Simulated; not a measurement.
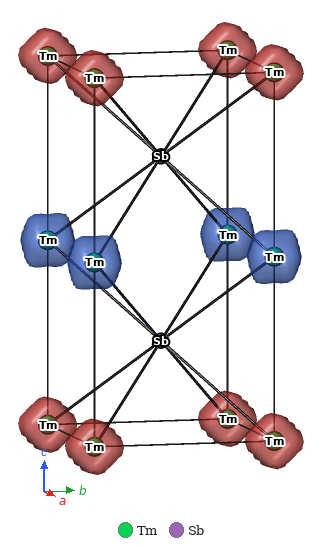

Figure. TmSb. Isosurfaces of the magnetisation density (up minus down) at +0.3 (red) and −0.3 e/Å³ (blue), seen slightly off an axis. Sticks mark near contacts.

Space group Pm-3m; started from the CsCl prototype, which need not be the ambient phase; the SCF solution may not be the lowest one; Hubbard U of 6 eV on Tm f only; spin-polarised.

Level of theory: DFT PBE+U, scalar-relativistic, plane waves, PAW.

In a PAW calculation such maps are meaningful between the atoms, not at the nuclei.

```cif
data_structure
_symmetry_space_group_name_H-M 'P 1'
_symmetry_Int_Tables_number 1
_cell_length_a 3.8864
_cell_length_b 3.8864
_cell_length_c 7.7727
_cell_angle_alpha 90.000
_cell_angle_beta 90.000
_cell_angle_gamma 90.000
_cell_volume 117.40
loop_
_atom_site_label
_atom_site_type_symbol
_atom_site_fract_x
_atom_site_fract_y
_atom_site_fract_z
_atom_site_occupancy
Tm1 Tm 0.00000 0.00000 0.00000 1
Sb1 Sb 0.50000 0.50000 0.25000 1
Tm2 Tm 0.00000 0.00000 0.50000 1
Sb2 Sb 0.50000 0.50000 0.75000 1
```

**Describe the spin distribution.**

The spin density sits on Tm: +1.0 μB and −1.0 μB in one cell of 4 atoms: antiferromagnetic in this solution, which needn't be the ground state, with some nearest magnetic neighbours parallel and some opposed. The cell of the calculation (4 atoms) carries 0.0 μB of net spin moment.

Run time: the PBE+U single point behind this (4 atoms in its input) took 56 s (wall time) on 2 threads of Arm Neoverse V2, with a peak memory of 1.2 GiB. Launch command: `dft run input.yaml --threads 2 --pin off --max-ram 2662MiB --backend cpu --events-out ev --progress --plain --runs-dir out`. The host was shared with other jobs. The program was a development build.
